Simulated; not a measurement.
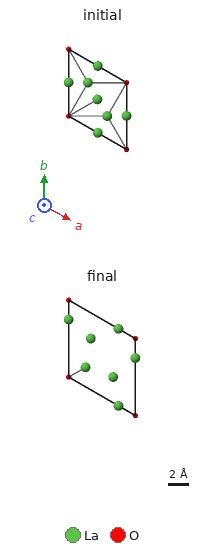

The structure of solid La5O (a generated structure, set up in P-62m) before (top) and after (bottom) a relaxation, at one scale.

A ball-and-stick model of the cell of the calculation, seen along the c axis.

Computed with DFT PBE, scalar-relativistic, plane waves, PAW. (plane-wave cutoff 420 eV; k-point mesh 6 × 6 × 8; occupations gaussian; smearing width 0.1 eV; no spin polarisation; cell and atoms relaxed; force threshold 0.01 eV/Å; at most 80 steps)

### Summarise the run.

After 20 accepted moves (23 points after the start) the energy has fallen by 7.016 eV per cell of the calculation. Largest force component: 0.059 eV/Å at the start, 0.00032 eV/Å at the end. Pressure: −0.69 GPa at the start and 0.02 GPa at the end. The line search rejected the trial step at point 17 of the run, counted from 0. At 2 points the geometry stayed and the basis and grid were re-selected for the new cell (energy shift of 67.3 meV per cell of the calculation at most each time). The largest moves relative to the cell, 1.90 Å, are those of La atoms. O stays in place. Cell: a = b 6.772 → 7.797 Å (+15.1 %), c 5.504 → 3.489 Å (−36.6 %). Volume −16.0 %. Near-neighbour distances that change, for instance: La–La 5.828 → 3.412 Å, La–La 5.504 → 3.489 Å, La–La 3.386 → 5.133 Å, La–O 4.347 → 2.632 Å. The space group stays P-62m (No. 189). The run took 29 min on 1 thread of Intel(R) Xeon(R) Processor @ 2.50GHz (Skylake/Cascade Lake), with other jobs on the host, peak memory 0.59 GiB.

Limits of the set-up: without a dispersion correction the spacing of layers or molecules that only dispersion holds together is unreliable.
